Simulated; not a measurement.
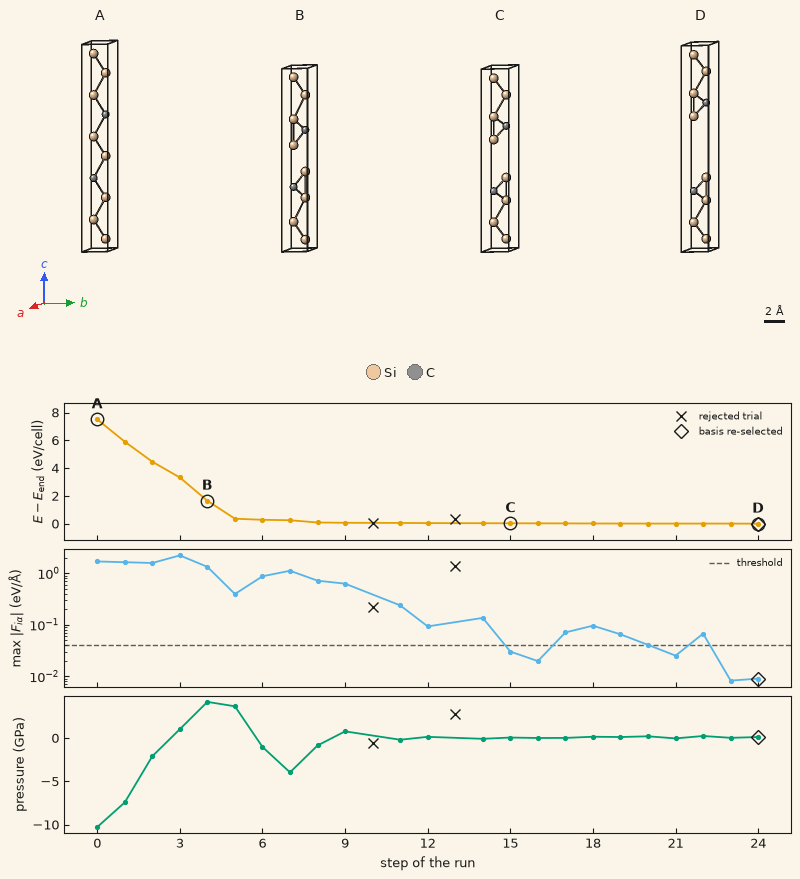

Frames of a relaxation of solid Si₄C (a generated structure, set up in P-3m1) (coarse preliminary run), marked on the history of the run. A ball-and-stick model of the cell of the calculation, seen slightly off an axis.

All numbers below come from DFT PBE, scalar-relativistic, plane waves, PAW.

Input
```yaml
crystal:
  lattice:
    - [2.78007737, 0.0, 0.0]
    - [-1.39003868, 2.40761762, 0.0]
    - [0.0, 0.0, 21.99140892]
  atoms:
    - { symbol: Si, position: [0.33333333, 0.66666667, 0.85] }
    - { symbol: Si, position: [0.33333333, 0.66666667, 0.05] }
    - { symbol: Si, position: [0.33333333, 0.66666667, 0.25] }
    - { symbol: Si, position: [0.33333333, 0.66666667, 0.45] }
    - { symbol: Si, position: [0.66666667, 0.33333333, 0.75] }
    - { symbol: Si, position: [0.66666667, 0.33333333, 0.95] }
    - { symbol: Si, position: [0.66666667, 0.33333333, 0.15] }
    - { symbol: Si, position: [0.66666667, 0.33333333, 0.55] }
    - { symbol: C, position: [0.33333333, 0.66666667, 0.65] }
    - { symbol: C, position: [0.66666667, 0.33333333, 0.35] }
basis:
  ecutwfc: 420
kpoints:
  mp_grid: { grid: [6, 6, 1] }
hamiltonian:
  xc: pbe
scf:
  occupations: { method: gaussian, width: 0.1 }
  lower_state_search: "off"
output:
  forces: true
  stress: true
  eigenvalues: true
relax:
  adjacent_minimum: "off"
  f_tol: 0.04
  max_steps: 70
  cell: { stress_tol: 0.4 }
```

Command:
```bash
dft run input.yaml --threads 1 --pin off --max-ram 2560MiB --backend cpu --events-out ev --progress --plain --runs-dir out
```

Describe the path.

The largest moves relative to the cell, 2.22 Å, are those of Si4 and Si8. Si4 goes along −c. Largest moves by element: Si 2.22 Å, C 1.33 Å. Cell: a = b 2.780 → 2.891 Å (+4.0 %), c 21.991 → 21.868 Å (−0.6 %). Volume +7.5 %. Some distances before and after: Si4–Si8 2.723 → 6.840 Å, Si3–Si4 4.398 → 2.426 Å, Si3–C10 2.723 → 2.017 Å, Si4–C10 2.723 → 2.111 Å. Bond angles that change, for instance: Si6–Si1–Si6 61.4° → 69.6°, Si5–Si1–Si6 107.8° → 101.3°, Si6–Si2–Si7 107.8° → 101.7°. The space group stays P-3m1 (No. 164). Over 21 accepted moves (24 points after the start) the energy falls by 7.506 eV per cell of the calculation. The largest force component goes from 1.7 to 0.009 eV/Å. Pressure: −10.27 GPa at the start and 0.12 GPa at the end. The line search rejected the trial steps at points 10, 13 of the run, counted from 0. At 1 point the geometry stayed and the basis and grid were re-selected for the new cell (energy shift of 9.8 meV per cell of the calculation at most each time). Cost: 52 s on 1 thread of Intel(R) Xeon(R) Platinum 8488C (Sapphire Rapids) (shared host), peak memory 0.45 GiB. Energy changes below include the shifts from bases selected anew. From step 0 to 4: Si atoms move most (0.63 Å), volume −15.4 %, energy −5.852 eV per cell of the calculation. From step 4 to 15: Si atoms move most (0.62 Å), volume +13.2 %, energy −1.624 eV per cell of the calculation. From step 15 to 24: Si atoms move most (0.96 Å), volume +12.4 %, energy −29.5 meV per cell of the calculation.

| step | E − E(0), meV/atom | largest force component, eV/Å | pressure, GPa | volume, Å³/atom | note |
| --- | --- | --- | --- | --- | --- |
| 0 | 0.00 | 1.6871 | -10.27 | 14.720 |  |
| 1 | -160.34 | 1.6314 | -7.43 | 13.729 |  |
| 2 | -304.51 | 1.5763 | -2.10 | 12.743 |  |
| 3 | -418.06 | 2.2092 | 1.02 | 12.470 |  |
| 4 | -585.24 | 1.3274 | 4.17 | 12.448 |  |
| 5 | -714.60 | 0.3945 | 3.66 | 13.183 |  |
| 6 | -722.24 | 0.8707 | -1.02 | 14.167 |  |
| 7 | -725.63 | 1.1138 | -3.96 | 14.215 |  |
| 8 | -741.70 | 0.7157 | -0.86 | 13.977 |  |
| 9 | -743.92 | 0.6264 | 0.77 | 14.039 |  |
| 10 | -743.35 | 0.2172 | -0.52 | 14.012 | rejected |
| 11 | -744.84 | 0.2381 | -0.20 | 13.863 |  |
| 12 | -746.16 | 0.0930 | 0.14 | 13.908 |  |
| 13 | -715.90 | 1.3561 | 2.76 | 14.294 | rejected |
| 14 | -746.90 | 0.1360 | -0.09 | 14.143 |  |
| 15 | -747.61 | 0.0303 | 0.06 | 14.088 |  |
| 16 | -747.79 | 0.0198 | 0.01 | 14.140 |  |
| 17 | -748.28 | 0.0711 | 0.02 | 14.370 |  |
| 18 | -748.84 | 0.0960 | 0.15 | 14.683 |  |
| 19 | -749.36 | 0.0653 | 0.12 | 15.028 |  |
| 20 | -749.61 | 0.0408 | 0.20 | 15.368 |  |
| 21 | -749.62 | 0.0252 | -0.04 | 15.624 |  |
| 22 | -749.51 | 0.0674 | 0.24 | 15.839 |  |
| 23 | -749.58 | 0.0083 | 0.03 | 15.830 |  |
| 24 | -750.56 | 0.0090 | 0.12 | 15.830 | same geometry, new basis |

Limits of the set-up: the k-point mesh may be coarse for a cell with partly filled bands.
